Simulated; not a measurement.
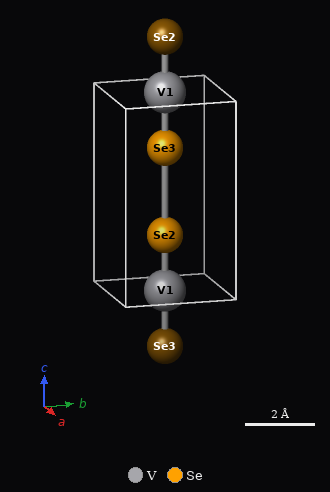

Figure 1. The structure as given in the input (ball-and-stick view of the cell of the calculation, seen slightly off an axis; neighbours outside the cell are drawn fainter; atoms are numbered from 1 in the order of the input). Near neighbours in the crystal (not all of them lie inside the picture): V has 2 Se at 1.67 Å; Se has 1 Se at 2.63 Å and 1 V at 1.67 Å.

## Geometry relaxation of VSe₂ (part 1 of 3)

System: VSe₂ (P4/mmm, 3 atoms in the cell).
Method: DFT PBE, scalar-relativistic, plane waves, PAW, spin-polarised.

The structure was made by a generator, so it may or may not be a known phase. Figures and captions count atoms from 1; the log counts them from 0 in places.

The program's output
```
Engine: dft, x86_64-unknown-linux-gnu
Pseudopotentials: kind: paw
Pseudopotential: V, paw, valence charge 13, recommended cutoff 420 eV (normal), V.paw
Pseudopotential: Se, paw, valence charge 16, recommended cutoff 420 eV (normal), Se.paw
Functional definition: PBE
  parameter kappa = 0.804
  parameter beta = 0.06672455060314922
  exchange = pbe_x(kappa = kappa, mu = beta*pi^2/3)
  correlation = pbe_c(beta = beta)
Crystal: 3 atoms, lattice volume = 67.330 Å³
Basis set: ecut = 420 eV, 1323 PW (Γ), exchange–correlation on 48×48×80 points (8 copies of the dense FFT grid, shifted against one another)
Bands: 29, of which v1, the nominal top of the filled ones, is band 23 counted from 1 (22 counted from 0)
Symmetry: 16 space group operations
Space group: P4/mmm (ITA 123), of the structure as read, at distance tolerance 4.1e-5 Å
Magnetic group: BNS 123.339 (UNI 999), of the structure as read, at distance tolerance 4.1e-5 Å
k-points: 30 of 144
Non-local potential: V, projectors of the file, l = 0: 3, l = 1: 2, l = 2: 3, l = 3: 1
Non-local potential: Se, projectors of the file, l = 0: 2, l = 1: 2, l = 2: 3, l = 3: 1
PAW form: soft (Blöchl's): semilocal exchange-correlation on the pseudo side does not see the compensation charge
PAW one-centre angular grid: V, 590 points (default); XC on 64 Gauss nodes
PAW one-centre angular grid: Se, 590 points (default); XC on 64 Gauss nodes
Initial density: superposition of atomic densities (chi_scale 0.1, normalization cell, long waves kept (reshape's long-wave potential 0.06 eV rms))
Starting moments: Σ|m| = 2 μB on 1 of 3 sites
Initial wavefunctions: pseudopotential atomic-orbital guess
Functional: x = pbe(κ = 0.804, μ = 0.2195149727645171), c = pbe(β = 0.06672455060314922)
SCF iter   1: F=—  HF=-13848.252370 eV  |F-HF|=—  |Δ(HF+E_count)|=         —  Δρ=2.00e-1 (↑1.18e-1 ↓2.00e-1)  dr2=1.33e2  dr2_m=1.20e0  M=0.784 μB ∫|m|=0.848 μB  β_m=0.30  ethr=3.10e-3  ⟨swp⟩=5.4  Hψ=7053  notcnv=0
preconditioner: auto → Kerker (q_TF=auto, 2.551 Å⁻¹)  [metal: Δε(μ)=0.071 eV  Ē_g=9.487 eV  σ=0.100 eV  W_gap=0.38  n_scr=16 (ndim 8)  ℏωp=18.7 eV  f_vac=0.048  D(μ)=1.35/eV (n_scr^D=6)]
spin=Collinear: Kerker preconditioning applied to the charge; magnetization (m = ρ↑ − ρ↓) channel mixes plain (no charge-response kernel on spin).
SCF iter   2: F=—  HF=-13839.312398 eV  |F-HF|=—  |Δ(HF+E_count)|=    8.94e0  Δρ=8.18e-2 (↑8.18e-2 ↓4.06e-2)  dr2=5.95e0  dr2_m=9.67e-1  M=0.675 μB ∫|m|=0.765 μB  β_m=0.30  ethr=3.10e-3  ⟨swp⟩=4.0  Hψ=4574  notcnv=0  defer=86
SCF iter   3: F=—  HF=-13838.043602 eV  |F-HF|=—  |Δ(HF+E_count)|=    1.27e0  Δρ=4.26e-2 (↑4.26e-2 ↓3.32e-2)  dr2=3.80e0  dr2_m=4.04e-1  M=0.728 μB ∫|m|=0.820 μB  β_m=0.30  ethr=3.10e-3  ⟨swp⟩=3.0  Hψ=3410  notcnv=0  defer=91
SCF iter   4: F=—  HF=-13837.422474 eV  |F-HF|=—  |Δ(HF+E_count)|=   6.21e-1  Δρ=4.05e-2 (↑4.05e-2 ↓3.82e-2)  dr2=5.30e0  dr2_m=6.54e-2  M=1.146 μB ∫|m|=1.182 μB  β_m=1.00  ethr=3.10e-3  ⟨swp⟩=3.1  Hψ=3746  notcnv=0  defer=92
SCF iter   5: F=—  HF=-13836.880135 eV  |F-HF|=—  |Δ(HF+E_count)|=   5.42e-1  Δρ=1.37e-2 (↑1.37e-2 ↓9.43e-3)  dr2=2.34e-1  dr2_m=4.76e-2  M=0.913 μB ∫|m|=0.966 μB  β_m=0.30  ethr=3.10e-3  ⟨swp⟩=3.0  Hψ=3242  notcnv=0  defer=81
SCF iter   6: F=—  HF=-13836.920259 eV  |F-HF|=—  |Δ(HF+E_count)|=   4.01e-2  Δρ=1.77e-2 (↑1.77e-2 ↓5.70e-3)  dr2=1.61e-1  dr2_m=5.88e-2  M=0.825 μB ∫|m|=0.881 μB  β_m=0.30  ethr=5.20e-4  ⟨swp⟩=2.1  Hψ=3541  notcnv=0  defer=78
Mixer restart at iter 6: flushing history
spin-set hold released at iteration 6 (site moments contracting): the magnetisation degrees of freedom join the quasi-Newton model from the next iteration; the mixer history was flushed
SCF iter   7: F=—  HF=-13836.879894 eV  |F-HF|=—  |Δ(HF+E_count)|=   4.04e-2  Δρ=7.75e-3 (↑7.33e-3 ↓7.75e-3)  dr2=1.08e-1  dr2_m=2.59e-2  M=0.823 μB ∫|m|=0.876 μB  β_m=0.42  ethr=3.57e-4  ⟨swp⟩=2.5  Hψ=2996  notcnv=0  defer=79
SCF iter   8: F=—  HF=-13836.878079 eV  |F-HF|=—  |Δ(HF+E_count)|=   1.81e-3  Δρ=6.33e-3 (↑5.69e-3 ↓6.33e-3)  dr2=6.69e-2  dr2_m=1.87e-2  M=0.768 μB ∫|m|=0.824 μB  β_m=0.64  ethr=2.40e-4  ⟨swp⟩=1.2  Hψ=1791  notcnv=0  defer=77
SCF iter   9: F=—  HF=-13836.885924 eV  |F-HF|=—  |Δ(HF+E_count)|=   7.85e-3  Δρ=3.97e-3 (↑3.97e-3 ↓2.77e-3)  dr2=9.65e-3  dr2_m=6.33e-3  M=0.606 μB ∫|m|=0.661 μB  β_m=0.85  ethr=1.49e-4  ⟨swp⟩=2.0  Hψ=2285  notcnv=0  defer=77
SCF iter  10: F=—  HF=-13836.893368 eV  |F-HF|=—  |Δ(HF+E_count)|=   7.44e-3  Δρ=3.25e-3 (↑3.25e-3 ↓9.32e-4)  dr2=7.38e-3  dr2_m=2.12e-3  M=0.474 μB ∫|m|=0.518 μB  β_m=0.92  ethr=2.14e-5  ⟨swp⟩=2.0  Hψ=3101  notcnv=0  defer=78
SCF iter  11: F=—  HF=-13836.895822 eV  |F-HF|=—  |Δ(HF+E_count)|=   2.45e-3  Δρ=1.59e-3 (↑1.59e-3 ↓1.02e-3)  dr2=2.97e-4  dr2_m=9.72e-4  M=0.389 μB ∫|m|=0.422 μB  β_m=0.96  ethr=1.64e-5  ⟨swp⟩=3.0  Hψ=3236  notcnv=0  defer=78
SCF iter  12: F=—  HF=-13836.898122 eV  |F-HF|=—  |Δ(HF+E_count)|=   2.30e-3  Δρ=1.47e-3 (↑1.47e-3 ↓5.87e-4)  dr2=1.70e-3  dr2_m=4.42e-4  M=0.291 μB ∫|m|=0.315 μB  β_m=0.96  ethr=6.59e-7  ⟨swp⟩=2.6  Hψ=3183  notcnv=0  defer=77
SCF iter  13: F=—  HF=-13836.898794 eV  |F-HF|=—  |Δ(HF+E_count)|=   6.72e-4  Δρ=1.23e-3 (↑1.23e-3 ↓4.25e-4)  dr2=3.20e-3  dr2_m=1.61e-4  M=0.232 μB ∫|m|=0.252 μB  β_m=0.98  ethr=6.59e-7  ⟨swp⟩=2.0  Hψ=3187  notcnv=0  defer=77
SCF iter  14: F=—  HF=-13836.898719 eV  |F-HF|=—  |Δ(HF+E_count)|=   7.47e-5  Δρ=3.73e-4 (↑2.96e-4 ↓3.73e-4)  dr2=5.57e-5  dr2_m=6.35e-5  M=0.229 μB ∫|m|=0.247 μB  β_m=0.99  ethr=6.59e-7  ⟨swp⟩=2.0  Hψ=2399  notcnv=0  defer=75
SCF iter  15: F=—  HF=-13836.898925 eV  |F-HF|=—  |Δ(HF+E_count)|=   2.05e-4  Δρ=2.15e-4 (↑2.15e-4 ↓1.12e-4)  dr2=4.60e-5  dr2_m=1.22e-5  M=0.202 μB ∫|m|=0.218 μB  β_m=0.99  ethr=1.24e-7  ⟨swp⟩=2.0  Hψ=2763  notcnv=0  defer=75
SCF iter  16: F=—  HF=-13836.898970 eV  |F-HF|=—  |Δ(HF+E_count)|=   4.53e-5  Δρ=9.94e-5 (↑2.94e-5 ↓9.94e-5)  dr2=3.99e-6  dr2_m=9.41e-7  M=0.179 μB ∫|m|=0.194 μB  β_m=1.00  ethr=1.02e-7  ⟨swp⟩=2.1  Hψ=3034  notcnv=0  defer=75
SCF iter  17: F=—  HF=-13836.898984 eV  |F-HF|=—  |Δ(HF+E_count)|=   1.40e-5  Δρ=5.25e-5 (↑5.25e-5 ↓4.98e-5)  dr2=4.37e-6  dr2_m=7.68e-7  M=0.168 μB ∫|m|=0.182 μB  β_m=1.00  ethr=8.87e-9  ⟨swp⟩=2.4  Hψ=3077  notcnv=0  defer=75
SCF iter  18: F=—  HF=-13836.898993 eV  |F-HF|=—  |Δ(HF+E_count)|=   8.67e-6  Δρ=5.62e-5 (↑1.17e-5 ↓5.62e-5)  dr2=2.14e-6  dr2_m=3.72e-7  M=0.158 μB ∫|m|=0.171 μB  β_m=1.00  ethr=8.87e-9  ⟨swp⟩=2.4  Hψ=3083  notcnv=0  defer=75
SCF iter  19: F=—  HF=-13836.899003 eV  |F-HF|=—  |Δ(HF+E_count)|=   1.01e-5  Δρ=6.03e-5 (↑1.23e-5 ↓6.03e-5)  dr2=1.59e-6  dr2_m=4.99e-7  M=0.144 μB ∫|m|=0.157 μB  β_m=0.10  ethr=4.75e-9  ⟨swp⟩=3.0  Hψ=3185  notcnv=0  defer=75
SCF iter  20: F=—  HF=-13836.899008 eV  |F-HF|=—  |Δ(HF+E_count)|=   5.37e-6  Δρ=6.28e-5 (↑1.56e-5 ↓6.28e-5)  dr2=1.57e-6  dr2_m=6.60e-7  M=0.138 μB ∫|m|=0.149 μB  β_m=0.60  ethr=3.53e-9  ⟨swp⟩=2.2  Hψ=3064  notcnv=0  defer=75
SCF iter  21: F=—  HF=-13836.899004 eV  |F-HF|=—  |Δ(HF+E_count)|=   3.91e-6  Δρ=6.32e-5 (↑1.40e-5 ↓6.32e-5)  dr2=2.18e-6  dr2_m=5.22e-7  M=0.143 μB ∫|m|=0.155 μB  β_m=0.80  ethr=3.49e-9  ⟨swp⟩=2.0  Hψ=3059  notcnv=0  defer=74
SCF iter  22: F=—  HF=-13836.898997 eV  |F-HF|=—  |Δ(HF+E_count)|=   7.31e-6  Δρ=5.59e-5 (↑1.28e-5 ↓5.59e-5)  dr2=1.97e-6  dr2_m=3.87e-7  M=0.153 μB ∫|m|=0.166 μB  β_m=0.55  ethr=3.49e-9  ⟨swp⟩=2.8  Hψ=3138  notcnv=0  defer=74
SCF iter  23: F=—  HF=-13836.899007 eV  |F-HF|=—  |Δ(HF+E_count)|=   9.81e-6  Δρ=5.75e-5 (↑1.69e-5 ↓5.75e-5)  dr2=1.41e-6  dr2_m=7.18e-7  M=0.140 μB ∫|m|=0.152 μB  β_m=0.18  ethr=3.49e-9  ⟨swp⟩=2.9  Hψ=3198  notcnv=0  defer=74
SCF iter  24: F=—  HF=-13836.899001 eV  |F-HF|=—  |Δ(HF+E_count)|=   5.97e-6  Δρ=6.22e-5 (↑1.66e-5 ↓6.22e-5)  dr2=2.05e-6  dr2_m=5.40e-7  M=0.148 μB ∫|m|=0.160 μB  β_m=0.15  ethr=3.13e-9  ⟨swp⟩=2.5  Hψ=3103  notcnv=0  defer=74
SCF iter  25: F=—  HF=-13836.898989 eV  |F-HF|=—  |Δ(HF+E_count)|=   1.14e-5  Δρ=5.27e-5 (↑1.50e-5 ↓5.27e-5)  dr2=1.43e-6  dr2_m=4.69e-7  M=0.163 μB ∫|m|=0.177 μB  β_m=0.47  ethr=3.13e-9  ⟨swp⟩=3.0  Hψ=3305  notcnv=0  defer=75
SCF iter  26: F=—  HF=-13836.898992 eV  |F-HF|=—  |Δ(HF+E_count)|=   2.53e-6  Δρ=4.43e-5 (↑1.58e-5 ↓4.43e-5)  dr2=5.91e-7  dr2_m=4.75e-7  M=0.160 μB ∫|m|=0.174 μB  β_m=0.73  ethr=3.13e-9  ⟨swp⟩=2.0  Hψ=3036  notcnv=0  defer=75
SCF iter  27: F=—  HF=-13836.898975 eV  |F-HF|=—  |Δ(HF+E_count)|=   1.69e-5  Δρ=7.08e-5 (↑2.04e-5 ↓7.08e-5)  dr2=1.78e-6  dr2_m=1.01e-6  M=0.180 μB ∫|m|=0.195 μB  β_m=0.15  ethr=1.31e-9  ⟨swp⟩=3.0  Hψ=4019  notcnv=0  defer=75  recentre
SCF iter  28: F=—  HF=-13836.899007 eV  |F-HF|=—  |Δ(HF+E_count)|=   3.17e-5  Δρ=6.97e-5 (↑2.15e-5 ↓6.97e-5)  dr2=3.26e-6  dr2_m=6.50e-7  M=0.140 μB ∫|m|=0.152 μB  β_m=0.10  ethr=1.31e-9  ⟨swp⟩=3.7  Hψ=4540  notcnv=0  defer=74
SCF iter  29: F=—  HF=-13836.899022 eV  |F-HF|=—  |Δ(HF+E_count)|=   1.49e-5  Δρ=9.85e-5 (↑3.01e-5 ↓9.85e-5)  dr2=7.15e-6  dr2_m=1.07e-6  M=0.126 μB ∫|m|=0.136 μB  β_m=0.30  ethr=1.31e-9  ⟨swp⟩=3.0  Hψ=3518  notcnv=0  defer=74
SCF iter  30: F=—  HF=-13836.898990 eV  |F-HF|=—  |Δ(HF+E_count)|=   3.10e-5  Δρ=6.32e-5 (↑2.07e-5 ↓6.32e-5)  dr2=3.37e-6  dr2_m=3.39e-7  M=0.162 μB ∫|m|=0.176 μB  β_m=0.65  ethr=1.31e-9  ⟨swp⟩=3.6  Hψ=4494  notcnv=0  defer=74
SCF iter  31: F=—  HF=-13836.898988 eV  |F-HF|=—  |Δ(HF+E_count)|=   2.88e-6  Δρ=6.06e-5 (↑1.73e-5 ↓6.06e-5)  dr2=2.62e-6  dr2_m=4.24e-7  M=0.166 μB ∫|m|=0.180 μB  β_m=0.40  ethr=1.31e-9  ⟨swp⟩=2.2  Hψ=3102  notcnv=0  defer=74
SCF iter  32: F=—  HF=-13836.898988 eV  |F-HF|=—  |Δ(HF+E_count)|=   7.05e-8  Δρ=6.06e-5 (↑1.69e-5 ↓6.06e-5)  dr2=2.71e-6  dr2_m=4.17e-7  M=0.166 μB ∫|m|=0.180 μB  β_m=0.25  ethr=1.31e-9  ⟨swp⟩=1.0  Hψ=1664  notcnv=0  defer=74
SCF iter  33: F=—  HF=-13836.898985 eV  |F-HF|=—  |Δ(HF+E_count)|=   3.02e-6  Δρ=6.72e-5 (↑2.07e-5 ↓6.72e-5)  dr2=3.40e-6  dr2_m=4.76e-7  M=0.170 μB ∫|m|=0.184 μB  β_m=0.25  ethr=1.31e-9  ⟨swp⟩=2.3  Hψ=3067  notcnv=0  defer=74
SCF iter  34: F=—  HF=-13836.898985 eV  |F-HF|=—  |Δ(HF+E_count)|=   3.21e-7  Δρ=6.58e-5 (↑1.95e-5 ↓6.58e-5)  dr2=3.37e-6  dr2_m=4.55e-7  M=0.170 μB ∫|m|=0.184 μB  β_m=0.06  ethr=1.31e-9  ⟨swp⟩=1.3  Hψ=1680  notcnv=0  defer=74
SCF iter  35: F=—  HF=-13836.898986 eV  |F-HF|=—  |Δ(HF+E_count)|=   1.20e-6  Δρ=6.38e-5 (↑1.77e-5 ↓6.38e-5)  dr2=3.02e-6  dr2_m=4.04e-7  M=0.168 μB ∫|m|=0.182 μB  β_m=0.10  ethr=1.31e-9  ⟨swp⟩=2.0  Hψ=2738  notcnv=0  defer=74
SCF iter  36: F=—  HF=-13836.898990 eV  |F-HF|=—  |Δ(HF+E_count)|=   4.22e-6  Δρ=6.08e-5 (↑1.83e-5 ↓6.08e-5)  dr2=2.85e-6  dr2_m=3.58e-7  M=0.162 μB ∫|m|=0.176 μB  β_m=0.01  ethr=1.31e-9  ⟨swp⟩=2.6  Hψ=3116  notcnv=0  defer=74
SCF iter  37: F=—  HF=-13836.898994 eV  |F-HF|=—  |Δ(HF+E_count)|=   4.09e-6  Δρ=6.15e-5 (↑2.05e-5 ↓6.15e-5)  dr2=3.06e-6  dr2_m=3.56e-7  M=0.157 μB ∫|m|=0.170 μB  β_m=0.01  ethr=1.31e-9  ⟨swp⟩=2.8  Hψ=3124  notcnv=0  defer=74
SCF iter  38: F=—  HF=-13836.899000 eV  |F-HF|=—  |Δ(HF+E_count)|=   5.65e-6  Δρ=5.62e-5 (↑1.17e-5 ↓5.62e-5)  dr2=1.83e-6  dr2_m=4.55e-7  M=0.148 μB ∫|m|=0.161 μB  β_m=0.01  ethr=1.31e-9  ⟨swp⟩=3.0  Hψ=3220  notcnv=0  defer=74
SCF iter  39: F=—  HF=-13836.899018 eV  |F-HF|=—  |Δ(HF+E_count)|=   1.78e-5  Δρ=8.72e-5 (↑2.16e-5 ↓8.72e-5)  dr2=5.03e-6  dr2_m=9.10e-7  M=0.129 μB ∫|m|=0.140 μB  β_m=0.01  ethr=1.31e-9  ⟨swp⟩=3.0  Hψ=4009  notcnv=0  defer=74  recentre
SCF iter  40: F=—  HF=-13836.898990 eV  |F-HF|=—  |Δ(HF+E_count)|=   2.82e-5  Δρ=6.26e-5 (↑1.84e-5 ↓6.26e-5)  dr2=3.62e-6  dr2_m=3.57e-7  M=0.163 μB ∫|m|=0.177 μB  ethr=1.31e-9  ⟨swp⟩=6.4  Hψ=9130  notcnv=0
Mixer restart at iter 40: flushing history
iteration 40: the SCF's residuals had fallen too slowly under its mixing. It goes on by minimising its free energy, and can end on another state than longer mixing would; under `scf.algorithm: density_mixing` no SCF does so, but by `scf.convergence.dm_fallback`
SCF iter  41: F=—  HF=-13836.898991 eV  |F-HF|=—  |Δ(HF+E_count)|=   7.77e-7  Δρ=3.50e-5 (↑3.50e-5 ↓2.91e-5)  dr2=6.19e-8  dr2_m=6.16e-7  M=0.162 μB ∫|m|=0.175 μB  ethr=2.22e-10  ⟨swp⟩=3.7  Hψ=9513  notcnv=0
SCF iter  42: F=—  HF=-13836.899127 eV  |F-HF|=—  |Δ(HF+E_count)|=   1.37e-4  Δρ=1.48e-4 (↑6.74e-5 ↓1.48e-4)  dr2=1.60e-5  dr2_m=2.63e-6  M=0.061 μB ∫|m|=0.066 μB  ethr=1.37e-10  ⟨swp⟩=4.3  Hψ=9233  notcnv=0
SCF iter  43: F=—  HF=-13836.899182 eV  |F-HF|=—  |Δ(HF+E_count)|=   5.41e-5  Δρ=1.83e-5 (↑1.83e-5 ↓1.66e-5)  dr2=1.97e-6  dr2_m=7.41e-8  M=0.000 μB ∫|m|=0.000 μB  ethr=1.37e-10  ⟨swp⟩=4.0  Hψ=7799  notcnv=0
SCF iter  44: F=—  HF=-13836.899181 eV  |F-HF|=—  |Δ(HF+E_count)|=   3.26e-7  Δρ=5.01e-6 (↑5.01e-6 ↓2.55e-6)  dr2=9.39e-9  dr2_m=5.87e-9  M=0.000 μB ∫|m|=0.000 μB  ethr=1.37e-10  ⟨swp⟩=3.0  Hψ=7048  notcnv=0
SCF iter  45: F=—  HF=-13836.899181 eV  |F-HF|=—  |Δ(HF+E_count)|=   4.62e-9  Δρ=5.26e-7 (↑4.51e-7 ↓5.26e-7)  dr2=3.04e-10  dr2_m=6.17e-11  M=0.000 μB ∫|m|=0.000 μB  ethr=2.09e-11  ⟨swp⟩=1.6  Hψ=5252  notcnv=0
SCF iter  46: F=-13836.899181 eV  HF=-13836.899181 eV  |F-HF|=1.82e-11  |Δ(HF+E_count)|=  9.13e-10  Δρ=2.07e-7 (↑1.00e-7 ↓2.07e-7)  dr2=2.53e-11  dr2_m=1.06e-11  M=0.000 μB ∫|m|=0.000 μB  ethr=1.00e-12  ⟨swp⟩=1.0  Hψ=5110  notcnv=0
SCF iter  47: F=-13836.899181 eV  HF=-13836.899181 eV  |F-HF|=9.09e-12  |Δ(HF+E_count)|=  5.46e-12  Δρ=2.07e-7 (↑1.00e-7 ↓2.07e-7)  dr2=2.53e-11  dr2_m=1.06e-11  M=0.000 μB ∫|m|=0.000 μB  ethr=1.00e-12  ⟨swp⟩=1.0  Hψ=5110  notcnv=0
WARN: the starting moments were not kept: the SCF closed with an absolute magnetisation of 1.0e-4 μB, where they sum to 2 μB in size (1 site). That is at most 0.1 of that sum. Measured as dr2_m measures the in/out step, that magnetisation stands 7.1e-9 eV from none, at or under the dr2_threshold of 1.0e-7 eV: it is no larger than a step whose dr2_m would equal this threshold. The system may hold no moment; this SCF shows only that its start led to no more than that. To try another start: raise the starting moments (crystal.atoms[].spin, magnetization.per_species, magnetization.initial_magnetization, or on a non-collinear deck that types none of these the spinor_matrix: blocks that start its atoms; where the total moment is fixed, keep their sum and leave initial_magnetization as it is; typed ones take the place of any that the run laid by itself, positive ones on a crystal's lanthanoids without a Hubbard term where scf.initial_density.shell_occupations: [] is typed) or, if the notice of its spin-set hold's release reads "site moments contracting" or "site moments show no strong build", lengthen the hold (scf.mixing.spin_hold: { on: { confirm: 4 } }). Each may lead to a state that holds a moment. A second SCF, from the converged charge density, with the starting moments and any scf.initial_density.shell_occupations laid on it anew, would have followed, and was not run: the deck does not ask for one (magnetization.retry_lost_moments is false, the default). To let it run, set magnetization.retry_lost_moments: true and run the deck again, where that key's refused combinations let it; where memory then withholds it, that run's warning says so.
SCF 1 converged in 47 iterations: F = -13836.899181 eV  dr2 = 2.53e-11
  greatest PAW one-centre occupation: 1.010 electrons in one spin orbital (limit 2), on the V atom at site 0 (counted from 0), in its partial waves of l = 1
relax step   1: F+E_penalty+E_count = -13836.89918120 eV  Δ(F+E_penalty+E_count) = +0.000e0 eV  max|allowed force component| = 2.680e1 eV/Å  Δτ_max = 0.0000 Å  P = +74.043 GPa  Ω = 67.330 Å³  (47 SCF iters, dr2 threshold 1.00e-7 eV, accepted)
Crystal: 3 atoms, lattice volume = 70.813 Å³
Basis set: ecut = 420 eV, 1405 PW (Γ), exchange–correlation on 48×48×80 points (8 copies of the dense FFT grid, shifted against one another)
Initial density: handed on by an earlier stage of this run
Starting moments: Σ|m| = 2 μB on 1 of 3 sites; this step starts from the density that it was given
Initial wavefunctions: those handed on with the density
```

Timing: the PBE cell relaxation behind this (3 atoms in its input) took 3 min (wall time) on one thread of Intel Xeon 6975P-C (Granite Rapids), with a peak memory of 0.63 GiB. Command: `dft run input.yaml --threads 1 --pin off --max-ram 2560MiB --backend cpu --events-out ev --progress --plain --runs-dir out`. The host was shared, so the time is rough. The program was a development build.
